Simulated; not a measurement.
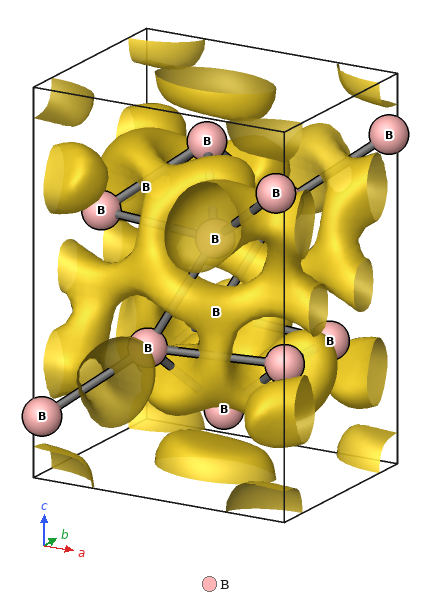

The picture shows: B. Isosurface of the ELF at 0.7 (yellow), seen slightly off an axis. Only the valence region is drawn (cores and ρ < 0.01 e/Å³ removed). Sticks mark near contacts.

Space group C2/m; a structure generated by program, which may or may not match a known phase.

Method: DFT PBE, scalar-relativistic, plane waves, PAW.

### Identify the bonds, lone pairs and shells in this picture.

At this value the surface marks out two regions between bonded B–B atoms and sheets that run through the cell in two directions, counted in one cell of 12 atoms. Regions shared between cells count once.

Values along some short contacts:
B–B (1.68 Å): the ELF peaks at about 1 between the atoms. B–B (1.80 Å): the ELF peaks at about 0.85 between the atoms.

### Does the calculation make it a metal, or give it a gap?

It is gapless in this calculation (a metal or semimetal).

Time and hardware: the PBE single point behind this (6 atoms in its input) took 1.7 min on one thread of AMD EPYC 9R14 (Zen 4), with a peak memory of 0.76 GiB. The host was shared, and the program was a development build.
